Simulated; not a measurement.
# Band-structure calculation, with input and output: PtS2

- system: PtS2 (P-3m1, 3 atoms in the cell)
- method: DFT, r2SCAN, plane waves, PAW, no spin polarisation

The structure was built on a prototype by a generator. The geometry comes from this level: r2scan-rvv10. Figures and captions count atoms from 1; the log counts them from 0 in places.

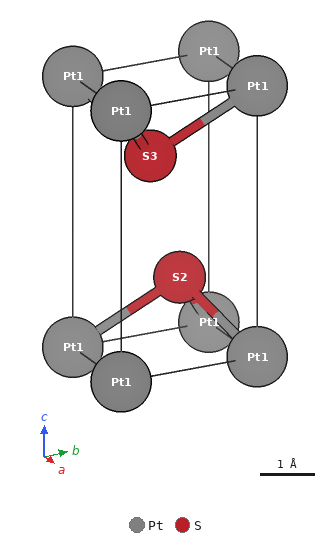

Fig. 1: The structure as given in the input (ball-and-stick view of the cell of the calculation, seen slightly off an axis; atoms are numbered from 1 in the order of the input). An atom can appear more than once, as a periodic image. Near neighbours in the periodic cell (some may lie outside the picture): Pt has 6 S at 2.39 Å; S has 3 Pt at 2.39 Å.

Results in brief:

| quantity | value |
| --- | --- |
| outcome | converged |
| space group (tolerance 0.01 Å) | P-3m1 (164) |
| electrons treated | 30 |
| free energy | −14349.7478 eV |
| Fermi energy | 10.366 eV |
| gap on the k-point mesh | 0.87 eV |
| pressure | 1.30 GPa |
| largest force (length of the vector) | 0.044 eV/Å |
| hardware | 2 threads of Arm Neoverse V2, 24 GiB of memory available, shared host |
| wall time | 7.4 s (CPU time 14 s) |
| peak memory | 0.51 GiB |

Remarks:

Spin–orbit coupling is left out, which matters for Pt.

The input:
```yaml
crystal:
  lattice:
    - [3.5526415796, 0.0, 0.0]
    - [-1.7763207898, 3.0766778585, 0.0]
    - [0.0, 0.0, 5.1227110578]
  atoms:
    - { symbol: Pt, position: [0.0, 0.0, 0.0] }
    - { symbol: S, position: [0.3333333333, 0.6666666667, 0.2392599766] }
    - { symbol: S, position: [0.6666666667, 0.3333333333, 0.7607400234] }
kpoints:
  mp_grid: { grid: [12, 12, 6] }
  band_path:
    path:
      - [0.0, 0.0, 0.0]
      - [0.5, 0.0, 0.0]
      - [0.3333333333, 0.3333333333, 0.0]
      - [0.0, 0.0, 0.5]
      - [0.5, 0.0, 0.5]
      - [0.3333333333, 0.3333333333, 0.5]
      - [0.0, 0.169271, 0.1875]
      - [0.0, 0.28125, 0.299479]
      - [0.0, 0.25, 0.3333333333]
    npoints: 1
hamiltonian:
  xc: r2scan
scf:
  occupations: { method: fixed }
  n_extra_bands: 4
output:
  forces: true
  stress: true
  eigenvalues: true
  write_density: true
  write_potential: true
  elf: true
  volumetric_format: npy
```

Run as:
```bash
dft run input.yaml --threads 2 --pin off --max-ram 2211MiB --backend cpu --events-out ev --progress --plain --runs-dir out
```

The program's output:
```
scf.n_extra_bands = 4 over 15 filled bands (N_el = 30.0): the run solves 19 bands
Engine: dft, aarch64-unknown-linux-gnu
Pseudopotentials: kind: paw
Pseudopotential: Pt, paw, valence charge 18, recommended cutoff 500 eV (meta_gga), Pt.paw
Pseudopotential: S, paw, valence charge 6, recommended cutoff 500 eV (meta_gga), S.paw
Functional definition: r2SCAN
  parameter k0 = 0.174
  parameter k1 = 0.065
  parameter a1 = 4.9479
  exchange = r2scan_x(k0 = k0, k1 = k1, a1 = a1)
  correlation = r2scan_c
Crystal: 3 atoms, lattice volume = 55.993 Å³
Basis set: ecut = 500 eV, 1459 PW (Γ), exchange–correlation on 108×108×160 points (64 copies of the dense FFT grid, shifted against one another)
Bands: 19, of which v1, the nominal top of the filled ones, is band 15 counted from 1 (14 counted from 0)
Symmetry: 12 space group operations
Space group: P-3m1 (ITA 164), of the structure as read, at distance tolerance 3.8e-5 Å
k-points: 100 of 864
Non-local potential: Pt, projectors of the file, l = 0: 3, l = 1: 2, l = 2: 2, l = 3: 1
Non-local potential: S, projectors of the file, l = 0: 2, l = 1: 2, l = 2: 2
PAW form: soft (Blöchl's): semilocal exchange-correlation on the pseudo side does not see the compensation charge
PAW frozen core: Pt, regenerated for the run's functional (the file was generated under x = pbe(κ = 0.804, μ = 0.2195149727645171), c = pbe(β = 0.06672455060314922))
PAW frozen core: S, regenerated for the run's functional (the file was generated under x = pbe(κ = 0.804, μ = 0.2195149727645171), c = pbe(β = 0.06672455060314922))
PAW one-centre angular grid: Pt, 590 points (default); XC on 160 Gauss nodes
PAW one-centre angular grid: S, 302 points (default); XC on 160 Gauss nodes
Initial density: superposition of atomic densities (neutral atoms: chi_scale 0, normalization atom), corrected by the library's trained network
Initial wavefunctions: pseudopotential atomic-orbital guess
Functional: x = r2scan, c = r2scan; τ floored in thin density (d = 2e-4 eV/Å³)
SCF iter   1: F=—  HF=-14349.712659 eV  |F-HF|=—  |Δ(HF+E_count)|=         —  Δρ=8.63e-3  dr2=3.83e-2  dr2_τ=8.48e-2  ethr=1.77e-3  ⟨swp⟩=5.0  Hψ=8459  notcnv=0  defer=200
preconditioner: auto → Resta (q_TF=auto, 2.459 Å⁻¹)  ε∞=6.2  [insulator: Δε(μ)=0.786 eV  Ē_g=10.166 eV  n_scr=22 (ndim 8)  ℏωp=23.3 eV  f_vac=0.018  ε∞_Penn≈6.2]
SCF iter   2: F=—  HF=-14349.746574 eV  |F-HF|=—  |Δ(HF+E_count)|=   3.39e-2  Δρ=5.09e-3  dr2=5.34e-3  dr2_τ=2.32e-3  ethr=1.28e-4  ⟨swp⟩=2.2  Hψ=3830  notcnv=0  defer=200
SCF iter   3: F=—  HF=-14349.747351 eV  |F-HF|=—  |Δ(HF+E_count)|=   7.76e-4  Δρ=2.81e-3  dr2=1.47e-3  dr2_τ=1.01e-4  ethr=1.78e-5  ⟨swp⟩=2.0  Hψ=2100  notcnv=0  defer=200
SCF iter   4: F=—  HF=-14349.747811 eV  |F-HF|=—  |Δ(HF+E_count)|=   4.60e-4  Δρ=2.67e-4  dr2=2.48e-5  dr2_τ=2.28e-6  ethr=4.89e-6  ⟨swp⟩=3.0  Hψ=3200  notcnv=0  defer=200
SCF iter   5: F=—  HF=-14349.747818 eV  |F-HF|=—  |Δ(HF+E_count)|=   7.38e-6  Δρ=5.99e-5  dr2=2.26e-6  dr2_τ=2.18e-7  ethr=8.26e-8  ⟨swp⟩=2.7  Hψ=3440  notcnv=0  defer=3
SCF iter   6: F=-14349.747819 eV  HF=-14349.747819 eV  |F-HF|=4.76e-8  |Δ(HF+E_count)|=   8.27e-7  Δρ=1.16e-5  dr2=6.88e-8  dr2_τ=4.94e-9  ethr=3.33e-10  ⟨swp⟩=9.5  Hψ=15686  notcnv=0
SCF 1 converged in 6 iterations: F = -14349.747819 eV  dr2 = 6.88e-8
  greatest PAW one-centre occupation: 1.000 electrons in one spin orbital (limit 2), on the Pt atom at site 0 (counted from 0), in its partial waves of l = 0
NSCF: frozen V_eff on 9 k-points
SCF converged after 6 iterations
Free energy (F): -14349.747819 eV
Harris-Foulkes:  -14349.747819 eV  (|F-HF|=4.76e-8)
Internal energy: -14349.747819 eV  (E = F + TS)
E sigma→0 (E₀):  -14349.747819 eV
Fermi energy:    10.365665 eV
--- Per-component energies (eV) ---
  E_band       = -351.130001
  E_kinetic    = 849.643511
  E_local      = -3113.564117  (includes V_loc(G=0)·N_el)
  E_nonlocal   = 256.732429
  E_hartree    = 1229.469270
  E_xc         = -433.492690
  E_vxc        = -526.538007  (∫ρ·V_xc dr)
  E_paw        = -10697.900942  (= ΣΔE_a)
  E_vpaw       = -306.781341  (= ΣTr[D̂ρ^β])
  E_aug_tail   = 0.000159  (compensation charges beyond the density's cutoff)
  E_vtau       = 30.438474  (kinetic-family band-sum trace: ∫τ·v_τ [+ j·A + Jᵃ·Aᵃ] dr)
  E_ewald      = -2440.184410
  E_core_change = -0.451028  (= ΣΔE_core)
  E_smearing   = -0.000000  (= −TS)
  E_closure    = 0.000000  (closes the sum)
  Σ components = -14349.747819   (vs F -14349.747819, Δ=0.00e0)
--- Forces (eV/Å), atoms counted from 1 ---
  atom   1  Pt    -0.00000000     0.00000000     0.00000000
  atom   2  S     -0.00000000    -0.00000000    -0.04422790
  atom   3  S      0.00000000     0.00000000     0.04422790
  max |Σ_I F_I| component: 1.31e-31 eV/Å
--- Stress (GPa, compression-positive) ---
        1.273887       0.000000       0.000000
        0.000000       1.273887      -0.000000
        0.000000      -0.000000       1.345685
  P = ⅓ Tr σ = 1.2978 GPa (12.978 kbar)
--- Band table (eV; the first three rows and the last of 100) ---
  k-point 0: bands = ["-91.1533", "-44.7605", "-44.7605", "-44.6643", "-5.4164", "-2.4938", "3.3210", "3.6552", "3.6552", "6.4408", "6.4408", "8.2765", "9.2770", "9.2770", "10.3589", "12.6578", "12.6578", "15.5651", "16.4067"]
  k-point 1: bands = ["-91.1533", "-44.7605", "-44.7605", "-44.6643", "-5.3406", "-2.6846", "3.6196", "3.6617", "3.6617", "6.4352", "6.4352", "8.2113", "9.2147", "9.2147", "10.0310", "12.7880", "12.7880", "15.6978", "16.8449"]
  k-point 2: bands = ["-91.1533", "-44.7605", "-44.7605", "-44.6643", "-5.1603", "-3.0725", "3.6747", "3.6747", "4.2768", "6.4243", "6.4243", "7.9604", "9.0974", "9.0974", "9.4747", "13.0541", "13.0541", "16.0999", "17.6321"]
  k-point 99: bands = ["-91.1528", "-44.7771", "-44.7771", "-44.6608", "-3.2240", "-3.2240", "3.9518", "3.9518", "4.0638", "5.9875", "5.9875", "6.6158", "6.8518", "8.3819", "8.3819", "12.6370", "12.6370", "17.8077", "18.7885"]
```

File rho_z.tsv:
```
# z_ang	rho[e/angstrom^3]
# format = dft-planar-average/11
# lattice	3.552641580	0.000000000	0.000000000
# lattice	-1.776320790	3.076677858	0.000000000
# lattice	0.000000000	0.000000000	5.122711058
# sites	3
# site	78	0.000000000	0.000000000	0.000000000
# site	16	0.000000000	2.051118572	1.225659728
# site	16	1.776320790	1.025559286	3.897051330
0.000000	1.534050e0
0.128068	1.475516e0
0.256136	1.323331e0
0.384203	1.125238e0
0.512271	9.222912e-1
0.640339	7.447307e-1
0.768407	6.113673e-1
0.896474	5.219712e-1
1.024542	4.596863e-1
1.152610	4.116232e-1
1.280678	3.774872e-1
1.408746	3.550231e-1
1.536813	3.351211e-1
1.664881	3.067430e-1
1.792949	2.650550e-1
1.921017	2.146555e-1
2.049084	1.649670e-1
2.177152	1.239889e-1
2.305220	9.506604e-2
2.433288	7.832848e-2
2.561356	7.284285e-2
2.689423	7.832848e-2
2.817491	9.506604e-2
2.945559	1.239889e-1
3.073627	1.649670e-1
3.201694	2.146555e-1
3.329762	2.650550e-1
3.457830	3.067430e-1
3.585898	3.351211e-1
3.713966	3.550231e-1
3.842033	3.774872e-1
3.970101	4.116232e-1
4.098169	4.596863e-1
4.226237	5.219712e-1
4.354304	6.113673e-1
4.482372	7.447307e-1
4.610440	9.222912e-1
4.738508	1.125238e0
4.866576	1.323331e0
4.994643	1.475516e0
```

File v_z.tsv:
```
# z_ang	v_es[eV]	v_tot[eV]
# format = dft-planar-average/11
# xc	r2scan
# density_cutoff_ev	2000
# datasets	Pt=:simpson_from_first_knot:soft:shift=0	S=:simpson_from_first_knot:soft:shift=0
# lattice	3.552641580	0.000000000	0.000000000
# lattice	-1.776320790	3.076677858	0.000000000
# lattice	0.000000000	0.000000000	5.122711058
# sites	3
# site	78	0.000000000	0.000000000	0.000000000
# site	16	0.000000000	2.051118572	1.225659728
# site	16	1.776320790	1.025559286	3.897051330
0.000000	-4.061950e0	-1.923162e1
0.128068	-3.769814e0	-1.890585e1
0.256136	-2.931352e0	-1.795486e1
0.384203	-1.746823e0	-1.654262e1
0.512271	-5.303428e-1	-1.498374e1
0.640339	5.844478e-1	-1.346838e1
0.768407	1.629723e0	-1.201774e1
0.896474	2.555958e0	-1.070641e1
1.024542	3.238938e0	-9.692124e0
1.152610	3.765609e0	-8.808913e0
1.280678	4.309849e0	-7.813769e0
1.408746	4.978567e0	-6.561041e0
1.536813	5.923138e0	-4.950048e0
1.664881	7.311022e0	-2.937150e0
1.792949	9.146001e0	-4.131318e-1
1.921017	1.110139e1	2.252035e0
2.049084	1.272245e1	4.571368e0
2.177152	1.379267e1	6.336696e0
2.305220	1.442562e1	7.583294e0
2.433288	1.477099e1	8.356169e0
2.561356	1.487979e1	8.600057e0
2.689423	1.477099e1	8.356169e0
2.817491	1.442562e1	7.583294e0
2.945559	1.379267e1	6.336696e0
3.073627	1.272245e1	4.571368e0
3.201694	1.110139e1	2.252035e0
3.329762	9.146001e0	-4.131318e-1
3.457830	7.311022e0	-2.937150e0
3.585898	5.923138e0	-4.950048e0
3.713966	4.978567e0	-6.561041e0
3.842033	4.309849e0	-7.813769e0
3.970101	3.765609e0	-8.808913e0
4.098169	3.238938e0	-9.692124e0
4.226237	2.555958e0	-1.070641e1
4.354304	1.629723e0	-1.201774e1
4.482372	5.844478e-1	-1.346838e1
4.610440	-5.303428e-1	-1.498374e1
4.738508	-1.746823e0	-1.654262e1
4.866576	-2.931352e0	-1.795486e1
4.994643	-3.769814e0	-1.890585e1
```

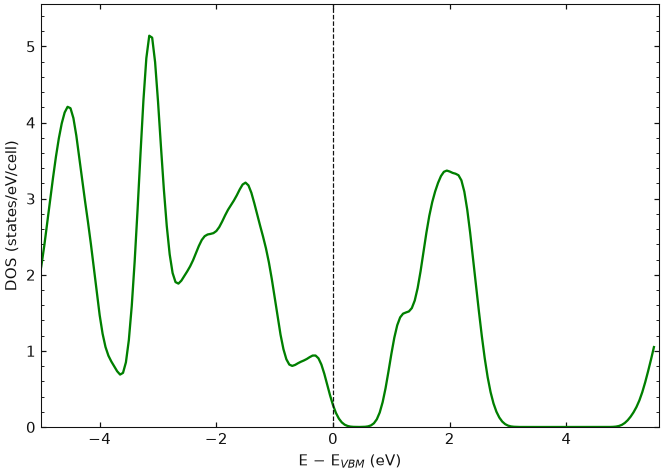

Fig. 2: Density of states (the curve is built from the levels of the k mesh with Gaussians 0.3 eV wide, which also blur the band edges), with energies from the valence-band top. There is a gap of 0.87 eV on the k-point mesh. Small ripples come from the finite k-point mesh.

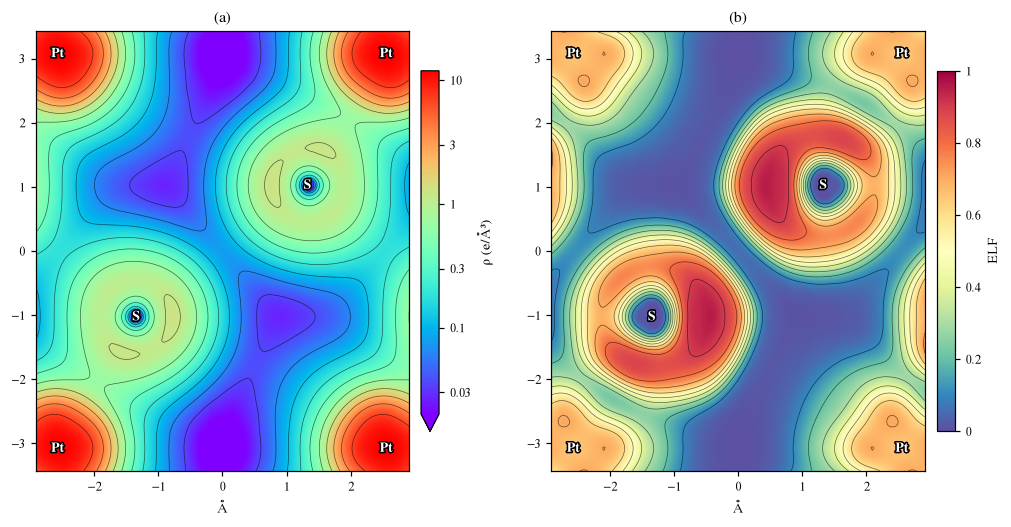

Fig. 3: (a) valence charge density (pseudo); (b) ELF on the (110) plane of the conventional cell. The section cuts through Pt and S sites. Pt–S (2.39 Å): ρ at the midpoint is about 0.67 e/Å³; the ELF is about 0.50 at the midpoint. Away from the nuclei the density in this plane falls to 0.01 e/Å³ at its lowest. The strong features right at Pt lie inside the PAW spheres (semicore, d or f shells) and say nothing about bonding. The fields are those of the smooth PAW valence density.

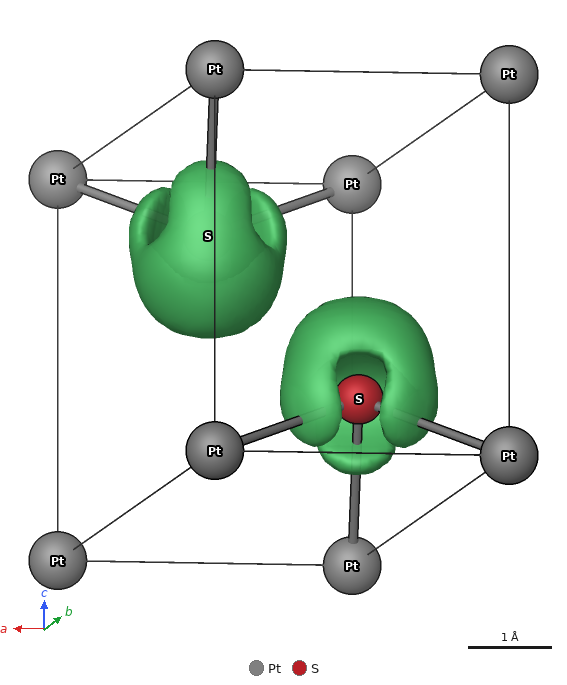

Fig. 4: Isosurface of the ELF at 0.8 (green), seen at an oblique angle. Core shells and regions of very low density are left out. Sticks mark near contacts. The outline is the cell set on symmetry axes. Along the contacts the grid gives the following. Pt–S (2.39 Å): the ELF is about 0.50 at the midpoint.

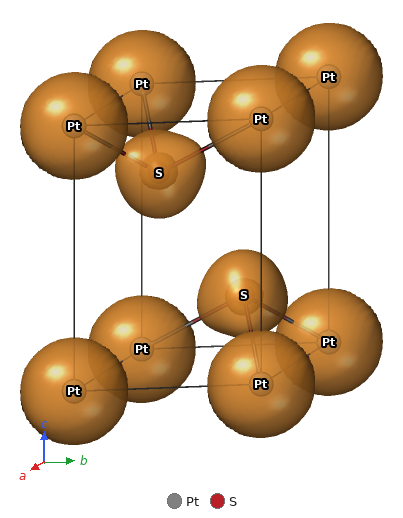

Fig. 5: Isosurface of the valence electron density at 0.8 e/Å³ (orange), seen slightly off an axis. Sticks mark near contacts. The outline is the cell set on symmetry axes. At this value the density breaks into separate islands; it holds about 60 % of the electrons treated as valence (semicore included). It is pinched off along the Pt–S (2.39 Å) contacts. On the grid the lowest density along these lines, outside the cores, is 0.67 e/Å³ (Pt–S, 2.39 Å).
